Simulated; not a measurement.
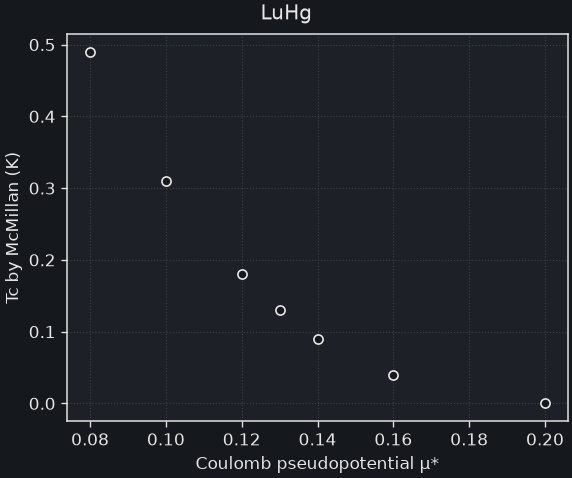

Plotted: Tc by McMillan against Coulomb pseudopotential μ* for LuHg, space group Pm-3m (No. 221) (cell built by us, not taken from a database).

The given structure:
```xyz
2
Lattice="3.6548 0.0000 0.0000 0.0000 3.6548 0.0000 0.0000 0.0000 3.6548" Properties=species:S:1:pos:R:3 pbc="T T T"
Lu    0.0000    0.0000    0.0000
Hg    1.8274    1.8274    1.8274
```

Computed with an electronic-structure code: plane-wave density functional theory, PAW datasets, Methfessel-Paxton smearing 0.2 eV: electron-phonon coupling from a displaced supercell and closed forms of the transition temperature against the Coulomb pseudopotential; spin fluctuations left out. Level: PBE, no spin polarisation.

PAW set soft_2; wave cutoff 420 eV; k mesh 10×10×10; supercell (2, 2, 2); fine mesh 20×20×20.

From this curve and the settings, what does the calculation give for the Tc by Allen–Dynes at the same points?

The Tc by Allen–Dynes falls from 0.50 K at Coulomb pseudopotential μ* 0.08 to 0.00 K at 0.20.

```csv
Coulomb pseudopotential μ*,Tc by Allen–Dynes (K)
0.08,0.50
0.10,0.31
0.12,0.18
0.13,0.13
0.14,0.09
0.16,0.04
0.20,0.00
```

Keep in mind: no spin-orbit coupling, which matters for these elements; not converged in the fine mesh; small supercell, couplings not converged in it.

The PBE phonon run behind this took 1.7 min of wall time on 8 threads of Arm Neoverse V2, with a peak memory of 3.7 GiB. Command: `dft run input.yaml --threads 8 --pin off --max-ram 15360MiB --backend cpu --events-out ev --progress --plain --runs-dir out`. The host was shared with other jobs. The program was a development build.
